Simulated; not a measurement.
P

```
P
1.0
     2.73217    0.00000    0.00000
    -1.36608    2.36613    0.00000
     0.00000    0.00000   10.20142
P
4
Cartesian
  0.0000 0.0000 0.0000
  0.0000 0.0000 5.1007
  0.0000 1.5774 2.5504
  1.3661 0.7887 7.6511
```

Space group P6₃/mmc; set up as P, dhcp; a generated structure, not necessarily the stable one; changed on purpose from its base cell (volume × 1.12); computed pressure about −8 GPa in this cell.

The calculation used DFT, PBE, plane waves (420 eV) with PAW, scalar-relativistic.

Question: Predict the valence pseudo-density and electron localisation function between the atoms.

Answer: P–P (2.73 Å): the density is about 0.29 e/Å³ at the midpoint; the ELF peaks at about 0.80 in the valence shell of P, 0.8 Å from its nucleus, and drops to about 0.45 between the two atoms.

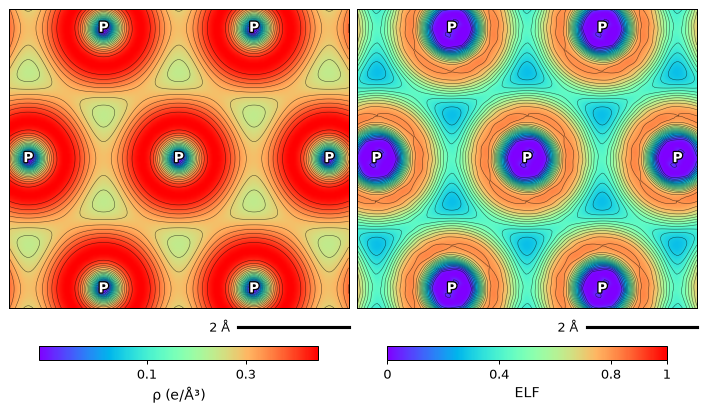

Computed valence pseudo-density and electron localisation function on the (001) plane of the conventional cell, in this order. 

The density is the valence pseudo-density of a PAW calculation; it isn't the true density close to the nuclei.

Run time: the PBE equation of state behind this (4 atoms in its input) took 9.8 s of wall time on one thread of Intel Xeon Platinum 8259CL (Skylake/Cascade Lake). The command was `dft run input.yaml --threads 1 --pin off --max-ram 3584MiB --backend cpu --events-out ev --progress --plain --runs-dir out`. The host was shared with other jobs. The program was a development build.
